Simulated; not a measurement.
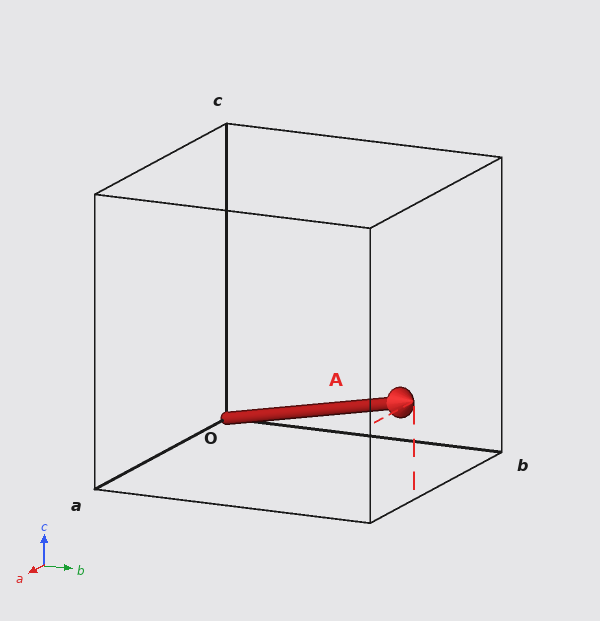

For Ir, the end point of a relaxation with DFT PBE, scalar-relativistic, plane waves, PAW; the starting structure was generated, so it need not be a known form of this composition: the arrow starts at a corner of the unit cell and ends on its surface; where a tip isn't a corner, dashed lines run from it parallel to the axes. The drawing is computed from the coordinates (standard cell, symmetry found to 0.002 Å).

a = 2.570 Å, b = 2.570 Å, c = 2.570 Å, α = 90.00°, β = 90.00°, γ = 90.00°.

Question: Index the direction.

Answer: Arrow A runs from (0, 0, 0) to (2/3, 1, 1/3), so [2 3 1].

Question: How long is the vector ua + vb + wc?

Answer: 9.616 Å.

Question: In Pm-3m, No. 221, how many directions are equivalent to A (Laue class m-3m, both senses counted)?

Answer: 48.

Time and hardware: the PBE cell relaxation behind this took 83 s on one thread (processor not recorded). The program was a development build.
